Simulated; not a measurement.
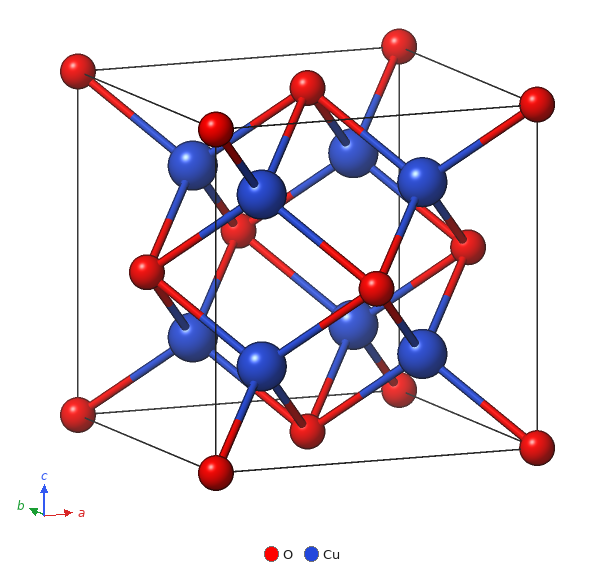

The crystal in a ball-and-stick representation, seen slightly off an axis. One drawn cell (a repeat of the simulation cell) is outlined, and atoms on its boundary appear in each equivalent place. Cell: a = 5.17 Å, b = 5.17 Å, c = 5.17 Å, α = 90.00°, β = 90.00°, γ = 90.00°.

The structure comes from a structure type filled with these elements by a generator (whether the compound takes this form wasn't checked). Earlier steps of the study may have refined or changed the cell and positions. The program was used for an electronic-structure calculation on it.

Question: What can be read from this drawing?

Answer: The material is Cu2O. Within 0.01 Å the space group is Fm-3m (No. 225), face-centred cubic: antifluorite. The cell has 12 atoms, namely 8 Cu, 4 O. The O atoms are each bonded to eight Cu in a cubic arrangement at about 2.2 Å. Cu is surrounded by four O in a tetrahedral arrangement at about 2.2 Å. Not all metal-metal contacts are counted. The bonds build a three-dimensional framework.

Results below were computed with DFT PBE, scalar-relativistic, plane waves, PAW; the settings were a basis cut at 420 eV, k-points about 0.14 Å⁻¹ apart, Gaussian smearing of 0.1 eV, no spin polarisation.

Question: Is the electronic structure metallic or gapped?

Answer: A metal: bands cross the Fermi level.

Question: What are the atomic charges by Bader's partition?

Answer: Cu +0.53 e; O -1.06 e.

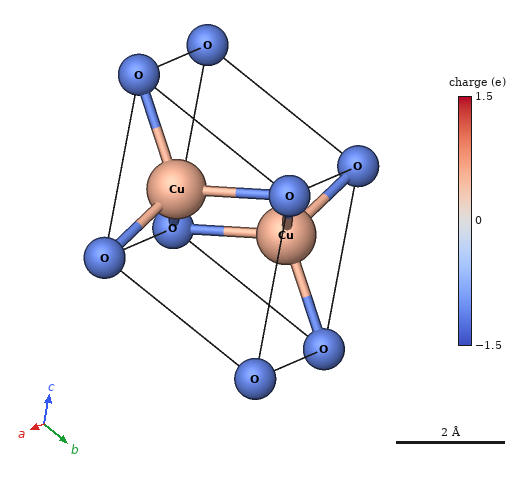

The atoms coloured by those charges. The run's cell of 3 atoms is drawn, so axes and origin can differ from the first picture.

Question: Does the calculation find this structure at rest?

Answer: Yes. All forces vanish to within 0.01 eV/Å. The pressure is 0.0 GPa, close to zero.

The PBE single point behind this (3 atoms in its input) took 1.9 min on one thread of Arm Neoverse N1, with a peak memory of 0.79 GiB. Command: `dft run input.yaml --threads 1 --pin off --max-ram 2048MiB --backend cpu --events-out ev --progress --plain --runs-dir out`. The host was shared with other jobs. The program was a development build.
